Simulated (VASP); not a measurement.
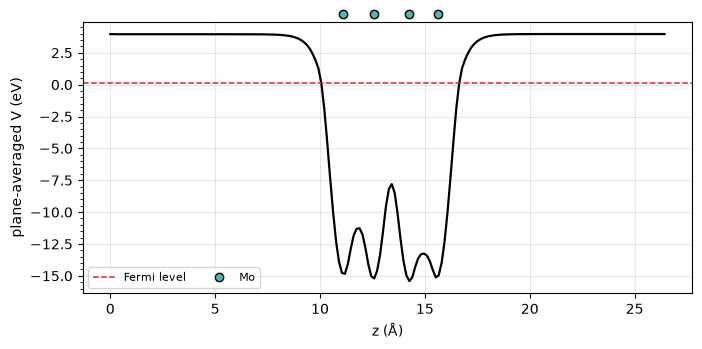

Mo (slab). Plane average of the electrostatic potential (local pseudopotential plus Hartree) felt by an electron across the slab. Circles mark the heights of the atoms.

Not relaxed (largest force 0.7 eV/Å).

All numbers below come from Kohn-Sham DFT of a periodic cell, PBE, VASP PAW PBE potentials, recommended in VASP.

In a PAW calculation such maps are meaningful between the atoms, not at the nuclei.

**How far above the Fermi level of the calculation is the vacuum level?**

3.8 eV.

**How thick is the slab, and how wide the vacuum?**

The outermost nuclei are 4.5 Å apart, in 4 atomic planes; the rest of the cell's height, 22.0 Å, is vacuum.

Run time: the PBE single point behind this (4 atoms in its input) took 6.3 min on one MPI rank of Intel Xeon Platinum 8488C (Sapphire Rapids). Command: `mpirun -np 1 vasp_std > vasp.out`. The host was shared, so the time is rough.
